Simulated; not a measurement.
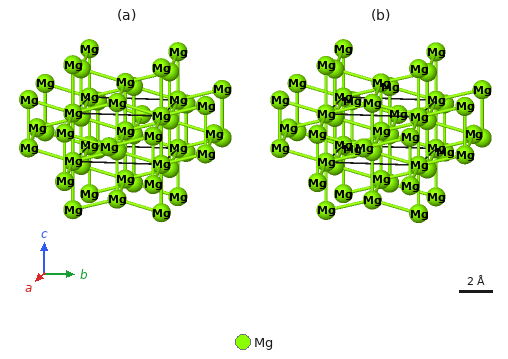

The structure of solid Mg (built on the beta-tin_141 type) before (left) and after (right) a relaxation, at one scale.

Style: ball-and-stick. Shown: the conventional cell (2 times the calculation's cell), slightly off an axis. Lengths and directions refer to the drawn axes.

Case: beta-tin type (I4_1/amd, No. 141).

Level of theory: DFT PBEsol, scalar-relativistic, plane waves, PAW. Set-up: plane-wave cutoff 420 eV; k-point mesh 20 × 20 × 20; occupations gaussian; smearing width 0.1 eV; no spin polarisation; cell and atoms relaxed; force threshold 0.01 eV/Å; at most 80 steps.

> What changed between the two?

The atoms keep their places relative to the cell (all moves are under 0.005 Å). The volume changes by +9.3 %, with a = b 5.524 → 5.775 Å (+4.5 %), c unchanged at 3.014 Å. Some distances before and after: Mg–Mg 2.863 → 2.984 Å. The space group stays I4_1/amd (No. 141). After 3 accepted moves (4 points after the start) the energy has fallen by 47.2 meV per cell of the calculation. All forces vanish by symmetry, so only the cell relaxes. The pressure goes from 2.84 to 0.01 GPa. The SCF was repeated once at an unchanged geometry on a basis and grid sized afresh for the cell, which shifted the energy by 0.1 meV per cell of the calculation at most. The run took about 80 core-seconds on a shared host.
